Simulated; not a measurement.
Band-structure calculation, with input and output: CuF2 (part 1 of 2)

The run: band-structure calculation of CuF2 (P4₂/mnm, 6 atoms in the cell). Method and program: DFT with r2SCAN, PAW plane waves, Ueff = 5.34 eV on Cu d, spin-polarised.

The structure is a generated one, with these elements put on the sites of a known structure type; it need not be a known phase. Figures and captions count atoms from 1; the log counts them from 0 in places.

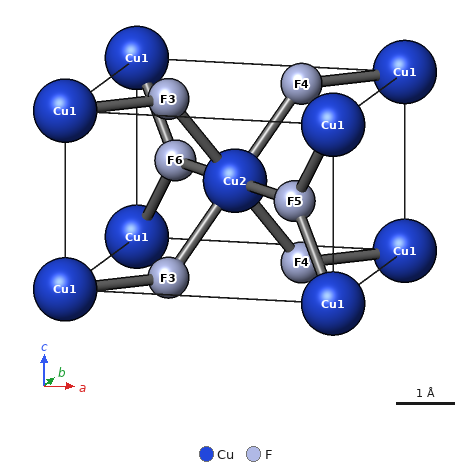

Fig. 1: The structure (ball-and-stick view of the cell of the calculation, seen slightly off an axis; atoms are numbered from 1 in the order of the input). Near neighbours in the crystal (not all of them lie inside the picture): Cu has 6 F at 2.08 Å; F has 3 Cu at 2.08 Å.

### The input
```yaml
crystal:
  lattice:
    - [4.83580638, 0.0, 0.0]
    - [0.0, 4.83580638, 0.0]
    - [0.0, 0.0, 3.17882543]
  atoms:
    - { symbol: Cu, position: [0.0, 0.0, 0.0], spin: 1.0 }
    - { symbol: Cu, position: [0.5, 0.5, 0.5], spin: -1.0 }
    - { symbol: F, position: [0.304, 0.304, 0.0] }
    - { symbol: F, position: [0.696, 0.696, 0.0] }
    - { symbol: F, position: [0.804, 0.196, 0.5] }
    - { symbol: F, position: [0.196, 0.804, 0.5] }
kpoints:
  mp_grid: { grid: [5, 5, 7], shift: [0, 0, 0] }
  band_path:
    path:
      - [0.0, 0.0, 0.0]
      - [0.0, 0.5, 0.0]
      - [0.5, 0.5, 0.0]
      - [0.0, 0.0, 0.0]
      - [0.0, 0.0, 0.5]
      - [0.0, 0.5, 0.5]
      - [0.5, 0.5, 0.5]
      - [0.0, 0.0, 0.5]
      - [0.0, 0.5, 0.0]
      - [0.0, 0.5, 0.5]
      - [0.5, 0.5, 0.0]
    npoints: 6
magnetization:
  spin_polarized: true
scf:
  occupations: { method: fermi_dirac }
  lower_state_search: "off"
  max_iter: 200
hamiltonian:
  pseudopotentials: { kind: paw }
  xc: r2scan
  hubbard:
    projectors: all-electron-ortho-atomic
    sites: [{ species: Cu, l: d, u_eff: 5.34 }]
basis:
  ecutwfc: 500
  fft_grid_basis: typed
output:
  forces: true
  stress: true
  eigenvalues: true
  bader: true
  populations: true
  elf: true
  write_potential: true
  volumetric_format: npy
  dos:
    e_range: [-12, 8]
    de: 0.05
    projected: { site_lists: { Cu: [Cu], F: [F] } }
  write_density: true
checkpoint:
  read: saved_state
```

Run on 1 thread of an x86-64 CPU, shared host.

Launched with:
```bash
dft run input.yaml --threads 1 --pin off --max-ram 2560MiB --backend cpu --events-out ev --progress --plain --runs-dir out
```

### Output
```
Cu: projections on atomic orbitals take those of the free atom [Ne] 3s2 3p6 3d10 4s1, of charge +0.00 (hamiltonian.pseudopotentials.projection_atoms); the dataset's partial waves leave at most 2.0e-6 of an orbital's norm unspanned inside its sphere
F: projections on atomic orbitals take those of the free atom [He] 2s2 2p5, of charge +0.00 (hamiltonian.pseudopotentials.projection_atoms); the dataset's partial waves leave at most 1.6e-8 of an orbital's norm unspanned inside its sphere
Engine: dft, x86_64-unknown-linux-gnu
Pseudopotentials: kind: paw
Pseudopotential: Cu, paw, valence charge 19, recommended cutoff 500 eV (meta_gga), Cu.paw
Pseudopotential: F, paw, valence charge 7, recommended cutoff 500 eV (meta_gga), F.paw
Functional definition: r2SCAN
  parameter k0 = 0.174
  parameter k1 = 0.065
  parameter a1 = 4.9479
  exchange = r2scan_x(k0 = k0, k1 = k1, a1 = a1)
  correlation = r2scan_c
Crystal: 6 atoms, lattice volume = 74.337 Å³
Basis set: ecut = 500 eV, 1899 PW (Γ), exchange–correlation on 144×144×96 points (64 copies of the dense FFT grid, shifted against one another)
Bands: 41, of which v1, the nominal top of the filled ones, is band 33 counted from 1 (32 counted from 0)
Symmetry: 8 space group operations
Space group: Cmmm (ITA 65), of the structure as read, at distance tolerance 4.2e-5 Å
Magnetic group: BNS 136.498 (UNI 1158), of the structure as read, at distance tolerance 4.2e-5 Å
k-points: 36 of 175
Non-local potential: Cu, projectors of the file, l = 0: 3, l = 1: 2, l = 2: 3, l = 3: 1
Non-local potential: F, projectors of the file, l = 0: 2, l = 1: 2, l = 2: 1
PAW form: soft (Blöchl's): semilocal exchange-correlation on the pseudo side does not see the compensation charge
PAW frozen core: Cu, regenerated for the run's functional (the file was generated under x = pbe(κ = 0.804, μ = 0.2195149727645171), c = pbe(β = 0.06672455060314922))
PAW frozen core: F, regenerated for the run's functional (the file was generated under x = pbe(κ = 0.804, μ = 0.2195149727645171), c = pbe(β = 0.06672455060314922))
PAW one-centre angular grid: Cu, 590 points (default); XC on 160 Gauss nodes
PAW one-centre angular grid: F, 302 points (default); XC on 160 Gauss nodes
Initial density: read from a saved state, or passed on in memory by an earlier SCF of this step, an earlier step, the calling program or the single point that the run made first
Starting moments: Σ|m| = 2 μB on 2 of 6 sites; this step starts from the density that it was given
Initial wavefunctions: pseudopotential atomic-orbital guess
Functional: x = r2scan, c = r2scan; τ floored in thin density (d = 2e-4 eV/Å³)
iter 1 solved again at ethr=2.64e-5 eV; its pass at ethr=3.10e-3 eV (dr2=1.74e-2 eV) is discarded
SCF iter   1: F=-16499.076425 eV  HF=-16498.608286 eV  |F-HF|=4.68e-1  |Δ(HF+E_count)|=         —  Δρ=1.18e-2 (↑1.18e-2 ↓1.17e-2)  dr2=1.74e-2  dr2_τ=7.97e-3  dr2_m=2.59e-2  M=-0.000 μB ∫|m|=1.953 μB  β_m=0.30  ethr=2.64e-5  ⟨swp⟩=2.0  Hψ=15494  notcnv=0
preconditioner: auto → Resta (q_TF=auto, 2.675 Å⁻¹)  ε∞=4.1  [insulator: Δε(μ)=3.148 eV  Ē_g=17.218 eV  σ=0.100 eV  W_gap=1.00  n_scr=22 (ndim 8)  ℏωp=30.5 eV  f_vac=0.197  D(μ)=0.00/eV (n_scr^D=0)  ε∞_Penn≈4.1]
spin=Collinear: Resta preconditioning applied to the charge; magnetization (m = ρ↑ − ρ↓) channel mixes plain (no charge-response kernel on spin).
SCF iter   2: F=-16499.086519 eV  HF=-16498.802211 eV  |F-HF|=2.84e-1  |Δ(HF+E_count)|=   1.94e-1  Δρ=8.44e-3 (↑8.44e-3 ↓8.40e-3)  dr2=9.38e-3  dr2_τ=1.69e-2  dr2_m=1.30e-2  M=-0.000 μB ∫|m|=1.956 μB  β_m=0.30  ethr=2.64e-5  ⟨swp⟩=2.1  Hψ=6128  notcnv=0  κ⁻¹=1.0e0(r=1)
SCF iter   3: F=-16499.092179 eV  HF=-16499.038215 eV  |F-HF|=5.40e-2  |Δ(HF+E_count)|=   2.36e-1  Δρ=4.23e-3 (↑4.23e-3 ↓4.22e-3)  dr2=2.05e-3  dr2_τ=2.27e-3  dr2_m=6.55e-3  M=-0.000 μB ∫|m|=1.954 μB  β_m=0.30  ethr=1.42e-5  ⟨swp⟩=2.1  Hψ=6126  notcnv=0  κ⁻¹=4.1e-1(r=2)
SCF iter   4: F=-16499.093065 eV  HF=-16499.077585 eV  |F-HF|=1.55e-2  |Δ(HF+E_count)|=   3.94e-2  Δρ=2.29e-3 (↑2.29e-3 ↓2.28e-3)  dr2=6.41e-4  dr2_τ=6.04e-4  dr2_m=3.33e-3  M=0.000 μB ∫|m|=1.954 μB  β_m=1.00  ethr=3.11e-6  ⟨swp⟩=2.0  Hψ=6192  notcnv=0  κ⁻¹=6.4e-3(r=3)
SCF iter   5: F=-16499.094067 eV  HF=-16499.094046 eV  |F-HF|=2.07e-5  |Δ(HF+E_count)|=   1.65e-2  Δρ=2.23e-4 (↑2.23e-4 ↓2.20e-4)  dr2=8.66e-5  dr2_τ=4.47e-6  dr2_m=4.83e-6  M=0.000 μB ∫|m|=1.956 μB  β_m=1.00  ethr=9.71e-7  ⟨swp⟩=2.0  Hψ=6192  notcnv=0  κ⁻¹=5.2e-4(r=4)
SCF iter   6: F=-16499.094063 eV  HF=-16499.094071 eV  |F-HF|=7.78e-6  |Δ(HF+E_count)|=   2.44e-5  Δρ=1.97e-4 (↑1.97e-4 ↓1.96e-4)  dr2=8.00e-5  dr2_τ=1.55e-6  dr2_m=8.93e-8  M=0.000 μB ∫|m|=1.956 μB  β_m=1.00  ethr=1.31e-7  ⟨swp⟩=1.0  Hψ=2952  notcnv=0  κ⁻¹=7.1e-7(r=5)
SCF iter   7: F=-16499.094072 eV  HF=-16499.094085 eV  |F-HF|=1.29e-5  |Δ(HF+E_count)|=   1.41e-5  Δρ=1.04e-4 (↑9.97e-5 ↓1.04e-4)  dr2=1.84e-5  dr2_τ=2.34e-7  dr2_m=2.32e-8  M=-0.000 μB ∫|m|=1.956 μB  β_m=0.30  ethr=1.21e-7  ⟨swp⟩=2.0  Hψ=4391  notcnv=0
Mixer restart at iter 7: flushing history
spin-set hold released at iteration 7 (site moments contracting): the magnetisation degrees of freedom join the quasi-Newton model from the next iteration; the mixer history was flushed
SCF iter   8: F=-16499.094083 eV  HF=-16499.094082 eV  |F-HF|=1.45e-6  |Δ(HF+E_count)|=   3.06e-6  Δρ=4.36e-5 (↑4.36e-5 ↓4.35e-5)  dr2=4.85e-6  dr2_τ=8.05e-8  dr2_m=2.45e-8  M=-0.000 μB ∫|m|=1.956 μB  β_m=0.30  ethr=2.79e-8  ⟨swp⟩=2.0  Hψ=4464  notcnv=0  κ⁻¹=1.0e0(r=1)
SCF iter   9: F=-16499.094084 eV  HF=-16499.094083 eV  |F-HF|=9.49e-7  |Δ(HF+E_count)|=   1.27e-6  Δρ=2.50e-5 (↑2.50e-5 ↓2.49e-5)  dr2=2.14e-6  dr2_τ=2.35e-8  dr2_m=3.42e-8  M=-0.000 μB ∫|m|=1.956 μB  β_m=0.30  ethr=7.36e-9  ⟨swp⟩=2.0  Hψ=4200  notcnv=0  κ⁻¹=2.3e-2(r=2)
SCF iter  10: F=-16499.094084 eV  HF=-16499.094084 eV  |F-HF|=1.09e-7  |Δ(HF+E_count)|=   1.10e-6  Δρ=9.95e-6 (↑8.37e-6 ↓9.95e-6)  dr2=2.41e-7  dr2_τ=3.86e-9  dr2_m=1.05e-8  M=0.000 μB ∫|m|=1.956 μB  β_m=0.30  ethr=3.24e-9  ⟨swp⟩=2.3  Hψ=5349  notcnv=0  κ⁻¹=6.5e-3(r=3)
SCF iter  11: F=-16499.094084 eV  HF=-16499.094084 eV  |F-HF|=7.15e-8  |Δ(HF+E_count)|=   7.92e-8  Δρ=9.05e-6 (↑7.82e-6 ↓9.05e-6)  dr2=6.04e-8  dr2_τ=2.61e-9  dr2_m=6.52e-9  M=0.000 μB ∫|m|=1.956 μB  β_m=0.30  ethr=1.52e-10  ⟨swp⟩=6.9  Hψ=15506  notcnv=0  κ⁻¹=1.1e-3(r=4)
SCF iter  12: F=-16499.094084 eV  HF=-16499.094084 eV  |F-HF|=1.23e-8  |Δ(HF+E_count)|=   9.49e-8  Δρ=4.15e-6 (↑3.68e-6 ↓4.15e-6)  dr2=1.52e-8  dr2_τ=2.68e-10  dr2_m=2.86e-9  M=0.000 μB ∫|m|=1.956 μB  ethr=9.16e-11  ⟨swp⟩=6.2  Hψ=15194  notcnv=0
the search or the solves at the SCF's close seem to have found levels that the self-consistency loop had missed (the run counts 2). By its estimate they hold under 1e-12 electrons; where the run keeps them, the occupations were computed again with them
SCF 1 converged in 12 iterations: F = -16499.094084 eV  dr2 = 1.52e-8
  greatest PAW one-centre occupation: 1.000 electrons in one spin orbital (limit 2), on the Cu atom at site 1 (counted from 0), in its partial waves of l = 0
```

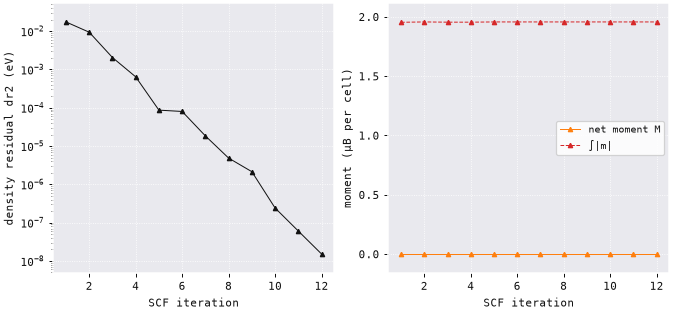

Fig. 2: Convergence of the self-consistent field: density residual dr2 and magnetic moment against the SCF iteration. The residual falls at every step. The net moment stays at 0.0 μB per cell.

```
NSCF: frozen V_eff on 61 k-points
this state was not tested for a lower state beside it, because the mixer in use, unlike msr1, does not test its closes by its own steps (another_mixer; see scf.mixing.algorithm and scf.lower_state_search)
SCF converged after 12 iterations
Magnetization: 0.0000 μB (33.0000 up, 33.0000 down)
Absolute magnetization: 1.9439 μB (∫|ρ↑−ρ↓|, with the PAW one-centre terms)
Spin contamination: 0.9955 ħ² per cell (⟨S²⟩ above its minimum at these occupations)
Per-site moments (μB) at R_I (Å): [(0.8752026805623198, 0.8575934161378351), (-0.8752015974941814, 0.8575934161378351), (0.01960484371619476, 0.8575934161378351), (0.019604843716194725, 0.8575934161378351), (-0.019605605529062504, 0.8575934161378351), (-0.019605605529062334, 0.8575934161378351)]
Free energy (F): -16499.094084 eV
Harris-Foulkes:  -16499.094084 eV  (|F-HF|=1.23e-8)
Internal energy: -16499.094084 eV  (E = F + TS)
E sigma→0 (E₀):  -16499.094084 eV
Entropy (-TS):   -0.000000 eV (-0.000 meV/atom)
Fermi energy:    4.968659 eV
--- Per-component energies (eV) ---
  E_band       = -1404.389643
  E_kinetic    = 1410.868026
  E_local      = -12938.032675  (includes V_loc(G=0)·N_el)
  E_nonlocal   = 1074.447696
  E_hartree    = 5490.986917
  E_xc         = -477.748123
  E_vxc        = -702.256271  (∫ρ·V_xc dr)
  E_hubbard    = 0.829330  (on-site DFT+U / exact-exchange correction)
  E_vhub       = -46.817913  (the Hubbard potential's part of the band-sum identity)
  E_paw        = -4156.535000  (= ΣΔE_a)
  E_vpaw       = -1234.764856  (= ΣTr[D̂ρ^β])
  E_aug_tail   = 0.004020  (compensation charges beyond the density's cutoff)
  E_vtau       = 50.176539  (kinetic-family band-sum trace: ∫τ·v_τ [+ j·A + Jᵃ·Aᵃ] dr)
  E_ewald      = -6903.186492
  E_core_change = -0.727782  (= ΣΔE_core)
  E_smearing   = -0.000000  (= −TS)
  E_closure    = 0.000000  (closes the sum)
  Σ components = -16499.094084   (vs F -16499.094084, Δ=0.00e0)
--- Forces (eV/Å), atoms counted from 1 ---
  atom   1  Cu     0.00000000     0.00000000     0.00000000
  atom   2  Cu     0.00000000     0.00000000     0.00000000
  atom   3  F     -0.55451987    -0.55451987     0.00000000
  atom   4  F      0.55451987     0.55451987     0.00000000
  atom   5  F     -0.55450925     0.55450925     0.00000000
  atom   6  F      0.55450925    -0.55450925     0.00000000
  max |Σ_I F_I| component: 1.11e-16 eV/Å
--- Stress (GPa, compression-positive) ---
      -12.251152       0.000069       0.000000
        0.000069     -12.251152       0.000000
        0.000000       0.000000      -3.225449
  P = ⅓ Tr σ = -9.2426 GPa (-92.426 kbar)
--- Band table (eV; the first three rows and the last of 72) ---
```

The run behind this (6 atoms in its input) needed 1.7 min of wall time on one thread (processor not recorded). The program was a development build.
